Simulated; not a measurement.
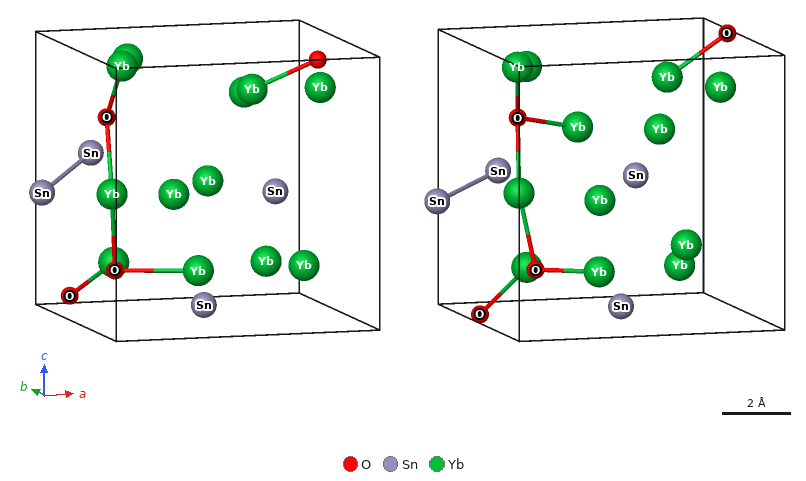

Two geometries of an amorphous cell of composition Yb₃SnO (coarse preliminary run), drawn at one scale. One is the start of a relaxation, the other its converged end. Style: ball-and-stick. Shown: the cell of the calculation (origin shifted), slightly off an axis.

These are results of DFT PBE, scalar-relativistic, plane waves, PAW, not measurements. Set-up: plane-wave cutoff 420 eV; k-point mesh 1 × 1 × 1; occupations gaussian; smearing width 0.05 eV; no spin polarisation; cell relaxed at fixed shape; force threshold 0.05 eV/Å; at most 45 steps.

**Which of the two is the end point?**

The right one is the relaxed one. The energy falls by 4.355 eV per cell of the calculation in 24 accepted moves (27 points after the start). The largest force component goes from 1.6 to 0.016 eV/Å. The pressure goes from 1.88 to 0.03 GPa. The line search rejected the trial steps at points 13, 21 of the run, counted from 0. At 1 point the geometry stayed and the basis and grid were re-selected for the new cell (energy shift of 8.4 meV per cell of the calculation at most each time). The atom that moves furthest relative to the cell is a Yb atom (1.93 Å along [−2 0 3]). By element the largest moves are Yb 1.93 Å, Sn 1.56 Å, O 0.80 Å. Cell: a = b = c 8.142 → 8.197 Å (+0.7 %). Volume +2.0 %. Among the contacts that change: O–Yb 4.334 → 2.229 Å, Yb–Yb 3.374 → 5.007 Å, O–Yb 2.524 → 4.038 Å, O–Yb 2.261 → 3.600 Å. New near contacts form, among them: O–Yb (3.16 → 2.22 Å), O–Yb (4.33 → 2.23 Å). Near contacts open, among them: O–Yb (2.26 → 3.60 Å), O–Yb (2.52 → 4.04 Å). Bond angles that change, for instance: O–Yb–O 94.4° → 131.5°, Yb–O–Yb 160.1° → 123.2°, Yb–O–Yb 92.6° → 128.2°. The run may lie on a higher electronic state than the lowest, so the end point isn't shown to be the ground-state structure.

Limits of the set-up: the periodic images lie only 8.1 Å apart, so the values are limited by the cell's size; 4f states are treated without a Hubbard U.

Time and hardware: the PBE cell relaxation behind this (20 atoms in its input) needed 2.7 min of wall time on 8 threads of Arm Neoverse V2, with a peak memory of 0.86 GiB. Command: `dft run input.yaml --threads 8 --pin off --max-ram 14336MiB --backend cpu --events-out ev --progress --plain --runs-dir out`. The host was shared, and the program was a development build.
